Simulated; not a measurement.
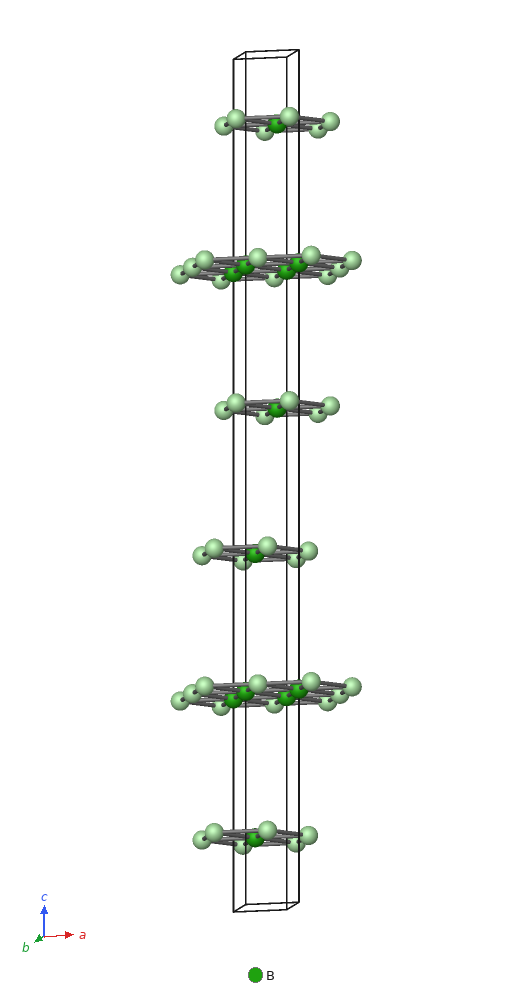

This ball-and-stick model is shown from a general direction. The conventional unit cell is outlined; an atom on or near a face, edge or corner is repeated at each equivalent position. Atoms just outside the outline that bond to atoms inside are added, in fainter colours.

B, space group P6_3/mmc (No. 194), a = 1.71 Å, b = 1.71 Å, c = 26.42 Å, α = 90.00°, β = 90.00°, γ = 120.00°.

Level of theory: DFT PBE, scalar-relativistic, plane waves, PAW. Settings were E_cut = 420 eV, Brillouin-zone sampling on a 24×24×2 mesh, Gaussian smearing of 0.1 eV, no spin polarisation.

How large a gap does the method give, if there is one?

No gap: in this calculation bands cross the Fermi level.

Which way would the volume go on relaxing?

The computed pressure is 0.0 GPa, close to zero.

Origin of the cell: a structure type filled with this element by a generator (whether the element takes this form wasn't checked). Earlier steps of the study may have refined or changed the cell and positions. It went into a calculation with the program.

Run time: the PBE single point behind this (6 atoms in its input) took 50 s of wall time on one thread of Arm Neoverse V2, with a peak memory of 0.43 GiB. The host was shared, so the time is rough. The program was a development build.
